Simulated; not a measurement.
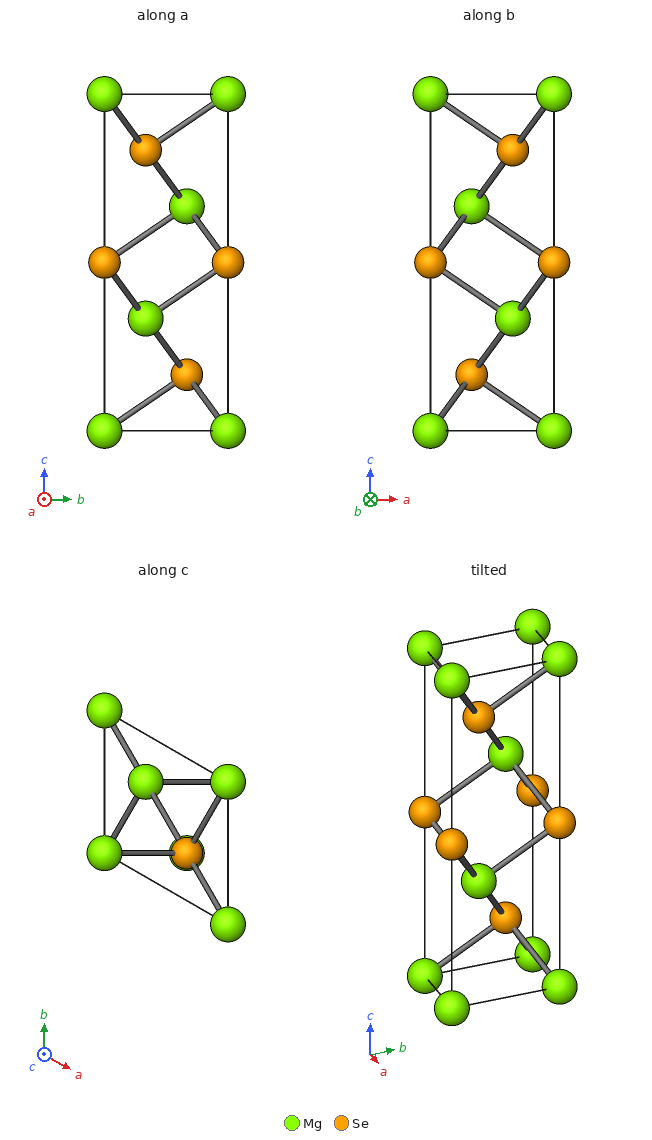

We look at a ball-and-stick model of the crystal along the a axis, along the b axis, along the c axis and slightly off an axis. One conventional unit cell is outlined, and atoms on its boundary appear in each equivalent place.

Lattice parameters: a = 3.9633 Å, b = 3.9633 Å, c = 9.3597 Å, α = 90.000°, β = 90.000°, γ = 120.000°.

Q: Write the structure as a CIF in P1 with every atom of the cell.

A:
```cif
data_structure
_symmetry_space_group_name_H-M 'P 1'
_symmetry_Int_Tables_number 1
_cell_length_a 3.9633
_cell_length_b 3.9633
_cell_length_c 9.3597
_cell_angle_alpha 90.000
_cell_angle_beta 90.000
_cell_angle_gamma 120.000
_cell_volume 127.32
loop_
_atom_site_label
_atom_site_type_symbol
_atom_site_fract_x
_atom_site_fract_y
_atom_site_fract_z
_atom_site_occupancy
Mg1 Mg 0.0000 0.0000 0.0000 1
Se1 Se 0.3333 0.6667 0.1667 1
Mg2 Mg 0.6667 0.3333 0.3333 1
Se2 Se 0.0000 0.0000 0.5000 1
Mg3 Mg 0.3333 0.6667 0.6667 1
Se3 Se 0.6667 0.3333 0.8333 1
```

Source of the structure: a structure type filled with these elements by a generator (whether the compound takes this form wasn't checked). The cell was then strained or its atoms displaced on purpose. A calculation with the program used it as input.

The r2SCAN single point behind this (2 atoms in its input) needed 4.1 s of wall time on 4 threads (processor not recorded). Launch command: `dft run input.yaml --threads 4 --pin off --max-ram 3686MiB --backend cpu --events-out ev --progress --plain --runs-dir out`. The program was a development build.
